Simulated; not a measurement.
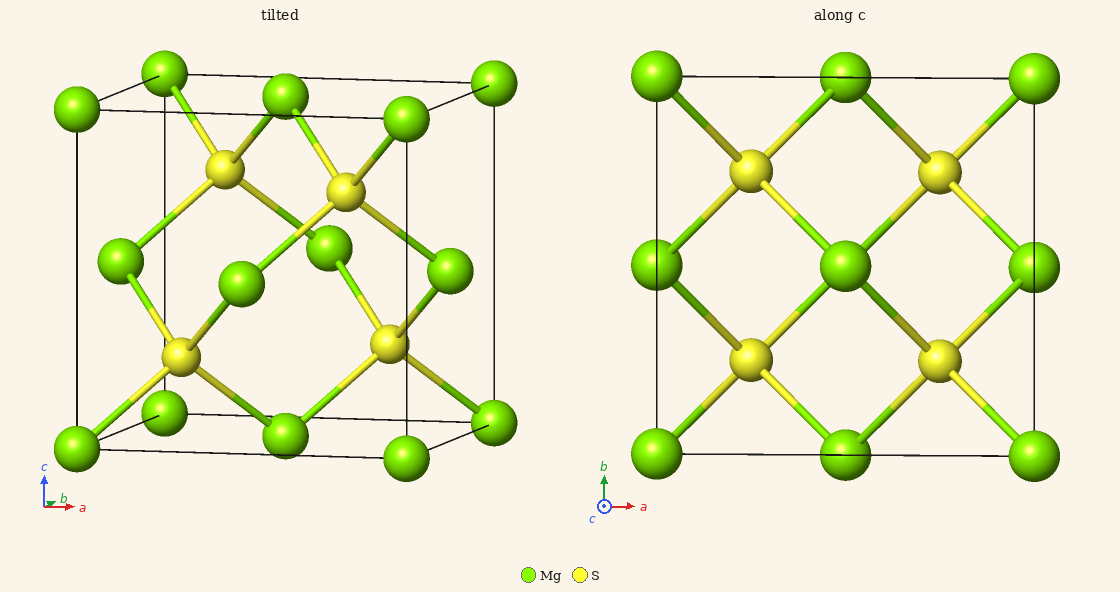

Ball-and-stick drawing of the structure, looking slightly off an axis and along the c axis. The box is the drawn cell (a repeat of the simulation cell); atoms on or close to its faces, edges and corners are drawn wherever they repeat.

MgS, a = 5.662 Å, b = 5.662 Å, c = 5.662 Å, α = 90.00°, β = 90.00°, γ = 90.37°. Strictly the space group is Imm2 (No. 44, within 0.01 Å). It is a distorted form of a face-centred cubic structure, space group F-43m (No. 216) within 0.25 Å: zinc blende (sphalerite type). Origin of the cell: a structure type filled with these elements by a generator (whether the compound takes this form wasn't checked). The cell was then strained or its atoms displaced on purpose. A calculation with the program used it as input.

This one geometry was computed with an electronic-structure code (DFT, plane waves, PAW) at three levels of theory: HSE06, r2SCAN and PBE. It was relaxed with r2SCAN and then strained.

How does the band gap change with the level of theory?

PBE: a gap of 3.45 eV, direct; r2SCAN: a gap of 4.12 eV, direct; HSE06: a gap of 4.51 eV, direct.

Collect the results in a table.

| level | cutoff (eV) | k-mesh of the run's cell | gap (eV) | pressure (GPa) |
| --- | --- | --- | --- | --- |
| HSE06 | 420 | 6×6×6 | 4.51 | 0.0 |
| r2SCAN | 500 | 8×8×8 | 4.12 | 0.0 |
| PBE | 420 | 8×8×8 | 3.45 | 1.1 |

Gaps are taken on the k-mesh, the band path or extra points of each run.

Wall times with 2 atoms in the input: PBE single point, 1.7 s; r2SCAN single point, 3.4 s; HSE06 single point, 27 s. They ran on 4 threads (processor not recorded). Each time covers all that its run computed. The program was a development build.
